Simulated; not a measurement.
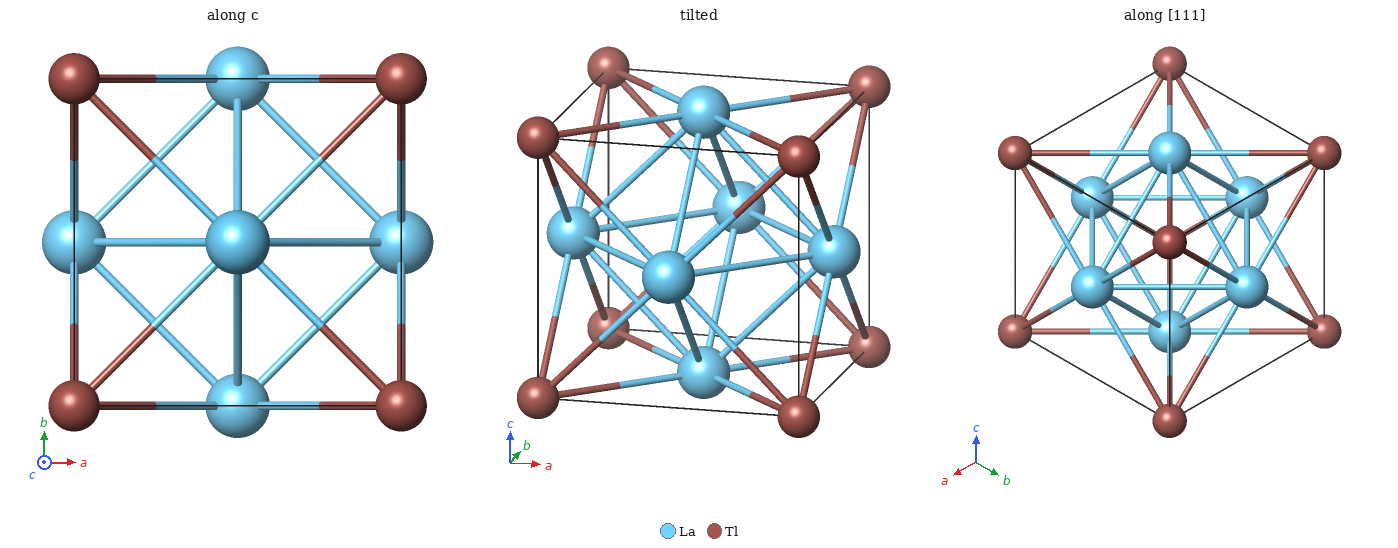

Ball-and-stick drawing of the structure, looking along the c axis, slightly off an axis and along [111]. The conventional unit cell is outlined; an atom on or near a face, edge or corner is repeated at each equivalent position.

Size of the cell: a = 4.992 Å, b = 4.992 Å, c = 4.992 Å, α = 90.00°, β = 90.00°, γ = 90.00°.

### What composition does the cell have?

La3Tl. The cell holds 3 La, 1 Tl, counting shared atoms by their share.

### Identify the space group.

Pm-3m (No. 221), with La on 3c and Tl on 1a.

### Identify the structure type.

Cu₃Au (L1₂) type.

### Describe the bonded network.

The bonds build a three-dimensional framework.

Origin of the cell: a structure type known for this compound. Earlier steps of the study may have refined or changed the cell and positions. It was run through an electronic-structure code as a DFT input.

Run time: the PBE single point with spin-orbit coupling behind this (4 atoms in its input) needed 4.7 min on 8 threads of Intel Xeon at 2.7 GHz, with a peak memory of 2.9 GiB. The host was shared, and the program was a development build.
